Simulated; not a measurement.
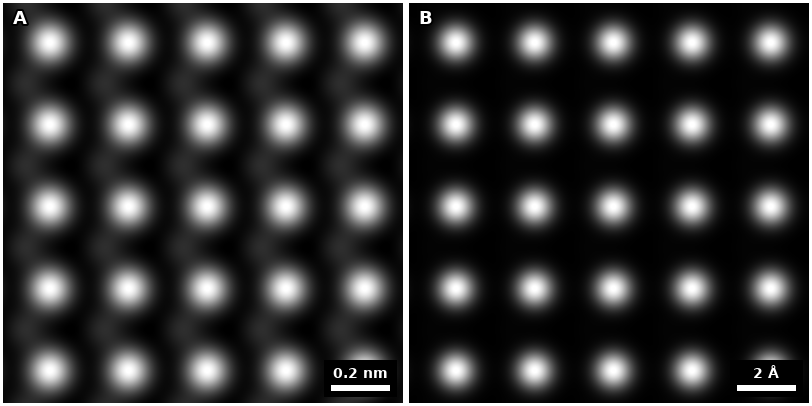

Two simulated images of the same area of HfC (P-6m2, No. 187) along [100], with a probe of 1.00 Å. One is incoherent Z contrast (Z^1.7 per atom), the other the projected potential of neutral atoms blurred by the probe (iDPC-like, thin sample). Brightness is counted from the darkest point of the image. Model: the end point of a relaxation at fixed volume with the program, DFT PBEsol, scalar-relativistic, plane waves, PAW; the starting structure was generated, so it need not be a known form of this composition.

Which panel is which, and how can one tell?

B is the Z-contrast image and A the potential image. The columns of 1 C per repeat reach about 1 % of the brightest peak (1 Hf) in B but about 18 % in A, mainly since the potential grows much more slowly with atomic number. The C columns show clearly in A alone.

The PBEsol fixed-volume relaxation behind this (2 atoms in its input) needed 12 s of wall time on 4 threads (processor not recorded). The program was a development build.
